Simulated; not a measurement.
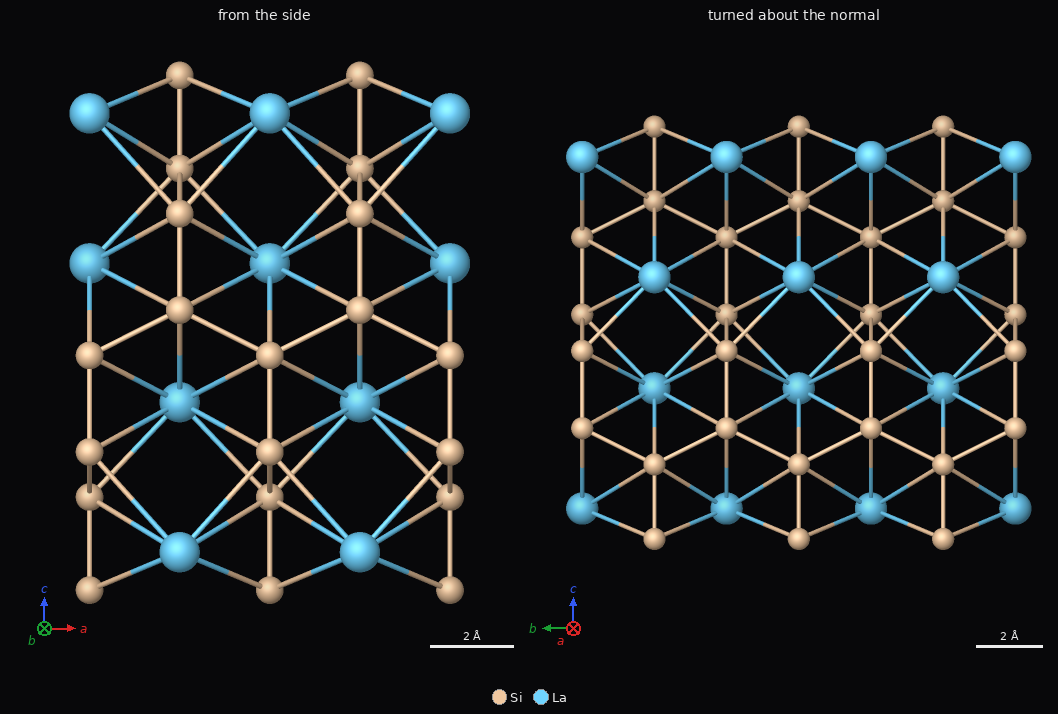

A ball-and-stick picture of a periodic slab, seen from the side and turned about the normal. The surface normal points up in side views; the vacuum is left out. 2×3 cells are drawn in the plane, with atoms at the edges repeated.

The cell holds 4 La, 8 Si. The slab was cut from bulk LaSi2 (I4_1/amd).

**Which elements lie outermost on each side?**

The top face ends in Si, the bottom face in Si. The two faces are alike.

**How far does the slab extend along the normal?**

About 13 Å from the lowest to the highest atom.

**How are the atomic planes stacked?**

Twelve planes: Si / La / Si / Si / La / Si / Si / La / Si / Si / La / Si.

**Name the surface by its Miller indices.**

(0 0 1).

Method: DFT r2SCAN, scalar-relativistic, plane waves, PAW; plane-wave cutoff 500 eV, k-mesh 8×8×1, Gaussian smearing of 0.1 eV, no spin polarisation.

**How much energy takes an electron from the Fermi level to the vacuum on each side?**

4.47 eV on both faces.

Provenance: a structure type filled with these elements by a generator (whether the compound takes this form wasn't checked); a slab was cut from it. The atoms were relaxed in a fixed cell with the program, DFT r2SCAN, scalar-relativistic, plane waves, PAW.

Cost: the r2SCAN relaxation behind this (12 atoms in its input) took 7.9 min of wall time on 2 threads of Arm Neoverse V1, with a peak memory of 1.9 GiB. Launch command: `dft run input.yaml --threads 2 --pin off --max-ram 5632MiB --backend cpu --events-out ev --progress --plain --runs-dir out`. The host was shared, so the time is rough. The program was a development build.
